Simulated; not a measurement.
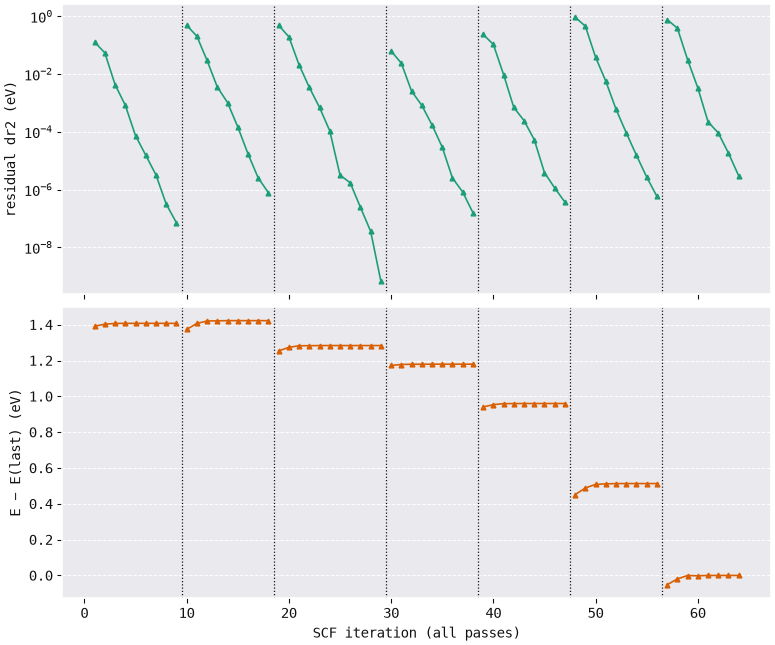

The plot shows the SCF iterations of a calculation: density residual dr2, Harris–Foulkes energy less its last value. Each stretch between dotted lines is the SCF of one geometry step of a relaxation. The starting density is a sum of atomic densities corrected by a trained network.

The run: In₂GaN (P1, 8 atoms in the cell), by DFT PBE, scalar-relativistic, plane waves, PAW; cutoff 420 eV, 8×8×2 k-mesh, Gaussian smearing of 0.2 eV.

**Was self-consistency reached?**

It was still iterating, at step 64, when the time limit ended it. There are 7 passes, of 9, 9, 11, 9, 9, 9 and 8 iterations. In pass 7, the residual is still falling at the last step (down to 3 × 10⁻⁶).

Run time: the PBE cell relaxation behind this was stopped at its time limit after 7.8 min of wall time on one thread of Arm Neoverse V2. Shared host; development build.
